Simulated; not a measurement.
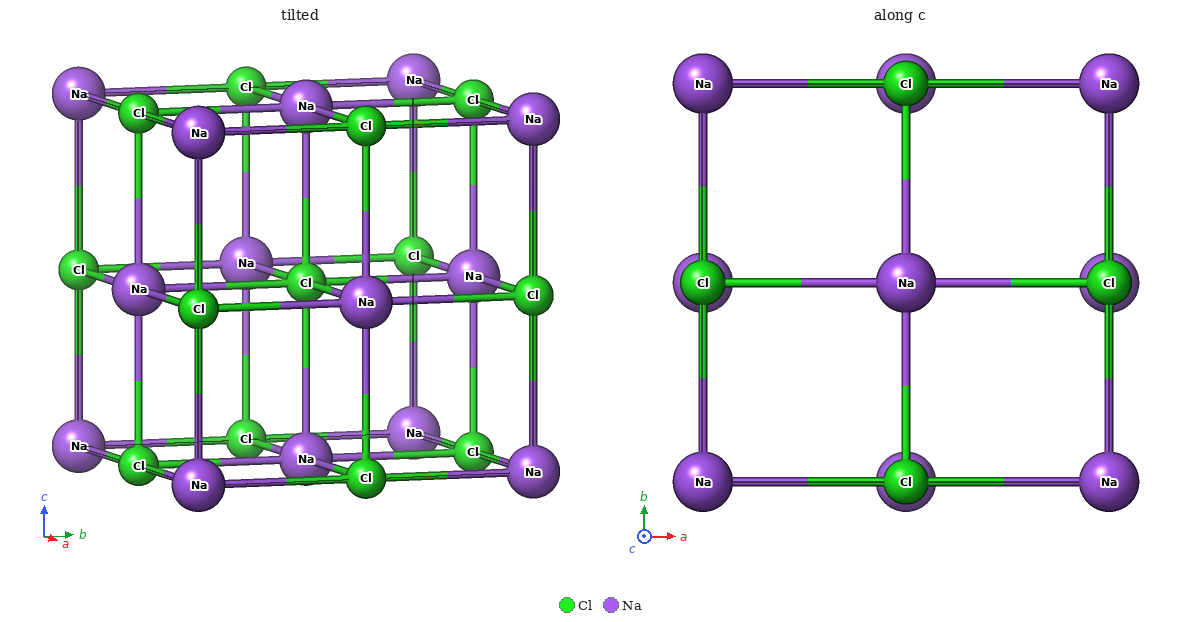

Ball-and-stick drawing of the structure, looking slightly off an axis and along the c axis. Thin lines show the drawn cell (a repeat of the simulation cell), with boundary atoms drawn in all their periodic places.

NaCl, a = 5.718 Å, b = 5.605 Å, c = 5.605 Å, α = 90.00°, β = 90.00°, γ = 90.00°. Strictly the space group is I4/mmm (No. 139, within 0.01 Å). It is a distorted form of a face-centred cubic structure, space group Fm-3m (No. 225) within 0.25 Å: rock salt (NaCl type). Origin of the cell: a structure type filled with these elements by a generator (whether the compound takes this form wasn't checked). The cell was then strained or its atoms displaced on purpose. The program was used for an electronic-structure calculation on it.

This one geometry was computed with an electronic-structure code (DFT, plane waves, PAW) at three levels of theory: PBE, r2SCAN and HSE06. It was relaxed with r2SCAN and then strained.

> How does the band gap change with the level of theory?

PBE: a gap of 5.09 eV, direct; r2SCAN: a gap of 5.88 eV, direct; HSE06: a gap of 6.46 eV, direct.

> Collect the results in a table.

| level | cutoff (eV) | k-mesh of the run's cell | gap (eV) | pressure (GPa) |
| --- | --- | --- | --- | --- |
| PBE | 420 | 8×8×8 | 5.09 | 0.7 |
| r2SCAN | 500 | 8×8×8 | 5.88 | -0.5 |
| HSE06 | 420 | 6×6×6 | 6.46 | 0.2 |

Gaps are taken on the k-mesh, the band path or extra points of each run.

Wall-clock times with 2 atoms in the input: PBE single point, 0.8 s; r2SCAN single point, 2 s; HSE06 single point, 21 s. They ran on 4 threads of Arm Neoverse V1. Launch command: `dft run input.yaml --threads 4 --pin off --max-ram 4608MiB --backend cpu --events-out ev --progress --plain --runs-dir out`. Each time covers all that its run computed. The hosts were shared, and the program was a development build.
